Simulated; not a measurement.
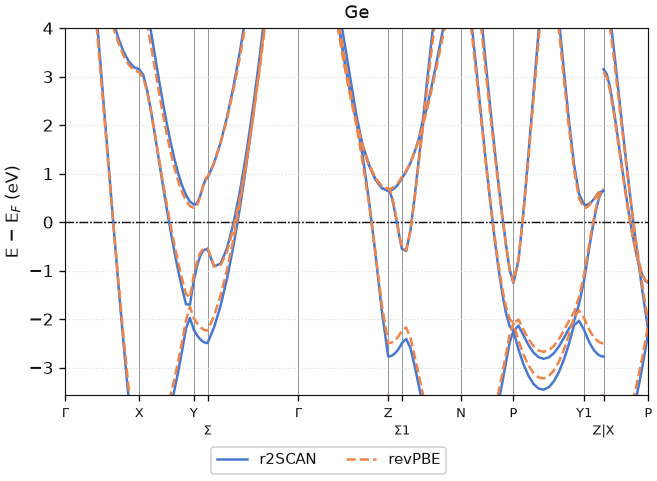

Band structures of Ge, space group I4/mmm (No. 139), 1 atom in the primitive cell (a = 3.217 Å, c = 3.746 Å (tetragonal axes)), by two methods on the same cell. Each is counted from its own Fermi level.

Question: How do the methods compare?

Answer: Both give a metal. Levels within 1 eV of the Fermi level in either run differ by 0.05 eV on average and by 0.18 eV at most (between Σ and Γ). Filled levels 1 to 5 eV under it lie 0.18 eV higher on average in revPBE than in r2SCAN.

Settings. r2SCAN: built-in PAW, no spin polarisation, no spin-orbit coupling, 12×12×12 k mesh, 500 eV cutoff, Fermi-Dirac smearing of 0.05 eV. revPBE: built-in PAW, no spin polarisation, no spin-orbit coupling, 12×12×12 k mesh, 420 eV cutoff, Fermi-Dirac smearing of 0.05 eV.

In reduced coordinates of the cell that was run, X is (0, 0, 0.5), Y is (−0.369, 0.369, 0.5), Σ is (−0.434, 0.434, 0.434), Z is (0.5, 0.5, −0.5), Σ1 is (0.434, 0.566, −0.434), N is (0, 0.5, 0), P is (0.25, 0.25, 0.25) and Y1 is (0.5, 0.5, −0.369). The PAW data sets were made with another functional. The cell was built by a generator and needn't be a form met in nature.

Wall time of the runs: revPBE band structure, 1.6 s; r2SCAN band structure, 3.7 s. They ran on 2 threads of Arm Neoverse V2. Launch command: `dft run input.yaml --threads 2 --pin off --max-ram 5632MiB --backend cpu --events-out ev --progress --plain --runs-dir out`. This isn't a like-for-like benchmark. The hosts were shared, so the times are rough. The program was a development build.
